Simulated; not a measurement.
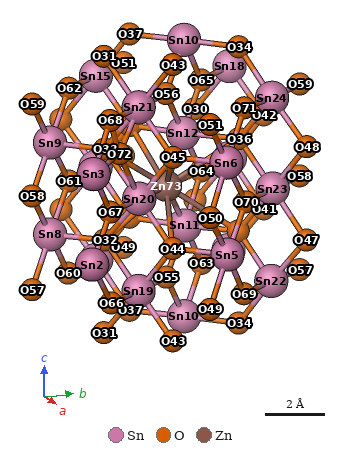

A defect cell of composition Sn24O48Zn (cell charge +2), before the relaxation. Style: ball-and-stick. Shown: the atoms within 5.8 Å of the atom that moves most (axes of the cell of the calculation (origin shifted)), slightly off an axis.

Computed with DFT, PBEsol, PAW, plane waves.

Settings: plane-wave cutoff 420 eV; k-point mesh 1 × 1 × 1; mesh shifted by (0.25, 0.25, 0.25); no spin polarisation; atoms relaxed in a fixed cell; force threshold 0.03 eV/Å; at most 80 steps.

```
Sn O Zn
1.0
     9.53809    0.00000    0.00000
     0.00000    9.53809    0.00000
     0.00000    0.00000    9.63630
Sn O Zn
24 48 1
Direct
  0.99792 0.99778 0.99760
  0.00241 0.99444 0.33799
  0.00134 0.00035 0.66476
  0.99702 0.49733 0.00319
  0.00057 0.50070 0.33692
  0.00089 0.49694 0.67017
  0.49999 0.00248 0.00258
  0.50100 0.99979 0.33440
  0.50202 0.99897 0.66699
  0.50140 0.50035 0.00209
  0.50364 0.50210 0.33085
  0.50051 0.49711 0.66508
  0.25148 0.25300 0.16799
  0.24888 0.25153 0.50318
  0.24861 0.25288 0.83368
  0.25250 0.74744 0.16738
  0.24980 0.75367 0.50004
  0.25335 0.75079 0.83340
  0.74840 0.25025 0.16678
  0.75190 0.25144 0.50141
  0.75139 0.24955 0.83220
  0.74673 0.74677 0.16679
  0.74816 0.75174 0.50099
  0.74725 0.74965 0.82933
  0.14859 0.15392 0.99393
  0.15434 0.15298 0.33536
  0.14890 0.15363 0.66044
  0.15318 0.65610 0.99817
  0.15191 0.65467 0.33334
  0.15528 0.65203 0.66415
  0.65219 0.15126 0.00184
  0.65467 0.15311 0.33725
  0.65723 0.15274 0.66687
  0.65067 0.65577 0.99938
  0.65033 0.65455 0.33288
  0.65184 0.65692 0.66705
  0.34828 0.34592 0.00030
  0.34564 0.34654 0.33644
  0.34898 0.34883 0.66951
  0.34826 0.84604 0.99847
  0.34746 0.84801 0.33087
  0.34603 0.84821 0.67058
  0.84721 0.34591 0.00164
  0.84627 0.34507 0.33563
  0.84807 0.34632 0.66566
  0.84594 0.84504 0.00053
  0.84310 0.84694 0.32917
  0.84557 0.84689 0.66765
  0.09747 0.40384 0.16723
  0.09721 0.40483 0.49914
  0.09634 0.40445 0.83611
  0.09577 0.90277 0.16684
  0.09786 0.90590 0.50030
  0.10013 0.90108 0.83389
  0.59243 0.40419 0.17086
  0.59524 0.40209 0.83609
  0.59418 0.90195 0.16233
  0.59468 0.90126 0.50167
  0.59528 0.90211 0.83427
  0.40465 0.09824 0.16543
  0.40179 0.10145 0.49795
  0.40382 0.10104 0.83432
  0.40223 0.59718 0.16401
  0.40564 0.59484 0.49938
  0.40369 0.59476 0.82839
  0.90261 0.09729 0.16942
  0.90361 0.09380 0.49836
  0.89949 0.09400 0.82917
  0.90007 0.59483 0.16588
  0.90294 0.60082 0.49884
  0.90338 0.59558 0.83962
  0.85497 0.14391 0.69557
  0.59837 0.40239 0.50232
```

What does the optimiser find from here?

Answer. Over 15 geometry steps the energy falls by 14.975 eV per cell of the calculation. Largest force component: 9.8 eV/Å at the start, 0.018 eV/Å at the end. The atom that moves furthest is Zn73 (1.37 Å roughly along [−2 −3 0]). Largest moves by element: Zn 1.37 Å, O 1.08 Å, Sn 0.35 Å. The lattice vectors keep their values. Some distances before and after: O61–Zn73 3.429 → 1.985 Å, O35–Zn73 2.949 → 4.147 Å, O36–Zn73 2.945 → 4.057 Å, O33–Zn73 2.915 → 2.102 Å. New near contacts form: O61–Zn73 (3.43 → 1.98 Å). Near contacts open: Sn11–Zn73 (2.11 → 2.77 Å), Sn12–Zn73 (2.04 → 2.70 Å), Sn20–O72 (2.35 → 3.15 Å), Sn3–O68 (2.06 → 2.71 Å). Bond angles that change, for instance: O32–Sn20–O45 179.2° → 151.8°, Sn3–O72–O68 72.3° → 98.8°, O33–Sn20–O44 178.8° → 157.4°.

After the run, drawn alike:

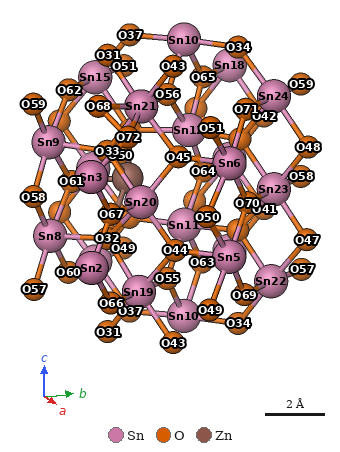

Limits of the set-up: the cell is charged, on a uniform background, and energies carry no finite-size correction.

Run time: the PBEsol relaxation behind this (73 atoms in its input) took 32 s of wall time on one NVIDIA GB300 GPU, with 8 threads of Arm Neoverse V2. Command: `dft run in.yaml --threads 8 --pin off --max-ram 118750MiB --runs-dir r --events-out ev --progress --plain --backend cuda --devices 0,`. The host was shared, so the time is rough. The program was a development build.
